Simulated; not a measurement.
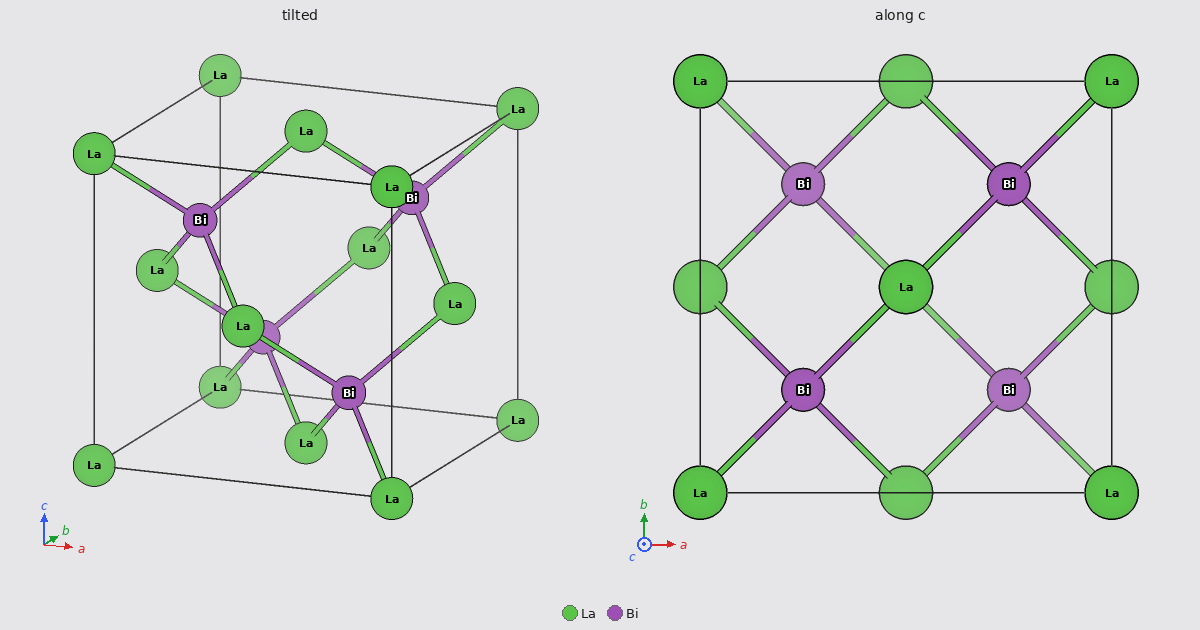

Shown here is a ball-and-stick view of the crystal, taken slightly off an axis and along the c axis. Thin lines show the conventional unit cell, with boundary atoms drawn in all their periodic places.

LaBi, zinc blende (sphalerite type), space group F-43m (No. 216), a = 7.388 Å, b = 7.388 Å, c = 7.388 Å, α = 90.00°, β = 90.00°, γ = 90.00°. The initial geometry was a structure type filled with these elements by a generator (whether the compound takes this form wasn't checked). Earlier steps of the study may have refined or changed the cell and positions. It was run through an electronic-structure code as a DFT input.

This one geometry was computed with an electronic-structure code (DFT, plane waves, PAW) at six levels of theory: LC-wPBE, r2SCAN, dielectric-dependent PBE0 (fraction 1/eps_inf of PBE), LDA, PBE with spin-orbit coupling and PBE0. It was relaxed beforehand with r2SCAN.

Which level gives the highest pressure at this volume, and what does that say about its equilibrium volume?

Answer. Highest: r2SCAN (0.0 GPa), dielectric-dependent PBE0 (fraction 1/eps_inf of PBE) (0.0 GPa), PBE with spin-orbit coupling (0.1 GPa) and PBE0 (-0.1 GPa), which points to the largest equilibrium volume. Lowest, with the smallest volume: LDA (-2.0 GPa). Levels within 0.5 GPa of each other can't be told apart.

How does the band gap change with the level of theory?

Answer. PBE with spin-orbit coupling: a gap of 0.84 eV, indirect; LDA: a gap of 1.13 eV, indirect; r2SCAN: a gap of 1.48 eV, direct; dielectric-dependent PBE0 (fraction 1/eps_inf of PBE): a gap of 1.73 eV, direct; PBE0: a gap of 2.38 eV, direct; LC-wPBE: a gap of 5.90 eV, indirect, though the smallest direct gap is only 3 meV larger.

Collect the results in a table.

Answer.
| level | cutoff (eV) | k-mesh of the run's cell | gap (eV) | pressure (GPa) |
| --- | --- | --- | --- | --- |
| LC-wPBE | 420 | 4×4×4 | 5.90 | -0.7 |
| r2SCAN | 500 | 6×6×6 | 1.48 | 0.0 |
| dielectric-dependent PBE0 (fraction 1/eps_inf of PBE) | 420 | 4×4×4 | 1.73 | 0.0 |
| LDA | 420 | 6×6×6 | 1.13 | -2.0 |
| PBE with spin-orbit coupling | 420 | 6×6×6 | 0.84 | 0.1 |
| PBE0 | 420 | 4×4×4 | 2.38 | -0.1 |

Gaps are taken on the k-mesh, the band path or extra points of each run.

Cost: 6 timed runs behind this (inputs of 2 atoms) took 2.2 to 98 s of wall time each (median 31 s), on 2 threads of Arm Neoverse V1. For example: LDA single point, 2.2 s; r2SCAN single point, 5.9 s; LC-wPBE single point, 50 s; PBE0 single point, 71 s. Launch command: `dft run input.yaml --threads 2 --pin off --max-ram 2211MiB --backend cpu --events-out ev --progress --plain --runs-dir out`. The times give a sense of scale, and aren't a controlled comparison. The hosts were shared with other jobs. The program was a development build.
